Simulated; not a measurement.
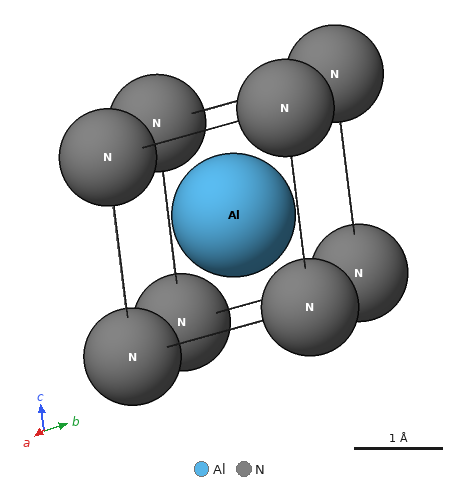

Shown here is a spheres-only view of the crystal, taken slightly off an axis. The frame is the simulation cell; atoms at its boundary are shown with their periodic copies.

```xyz
2
Lattice="0.0000 2.0353 2.0353 2.0353 0.0000 2.0353 2.0353 2.0353 0.0000" Properties=species:S:1:pos:R:3 pbc="T T T"
Al    2.0353    2.0353    2.0353
N     4.0705    2.0353    2.0353
```

Electronic-structure method: unnamed code, DFT PBE, scalar-relativistic, plane waves, PAW. Parameters: a kinetic-energy cutoff of 420 eV, 10×10×10 k-mesh, Gaussian smearing of 0.02 eV, no spin polarisation.

Q: What net charge does each kind of atom have (Bader)?

A: Al +2.49 e; N -2.49 e.

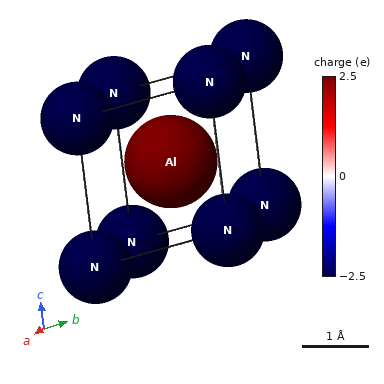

The atoms coloured by those charges.

Provenance: a structure type filled with these elements by a generator (whether the compound takes this form wasn't checked). Earlier steps of the study may have refined or changed the cell and positions. A calculation with the program used it as input.

Run time: the PBE single point behind this (2 atoms in its input) took 13 s (wall time) on one thread of Arm Neoverse V1, with a peak memory of 0.25 GiB. Command: `dft run input.yaml --threads 1 --pin off --max-ram 2560MiB --backend cpu --events-out ev --progress --plain --runs-dir out`. The host was shared, and the program was a development build.
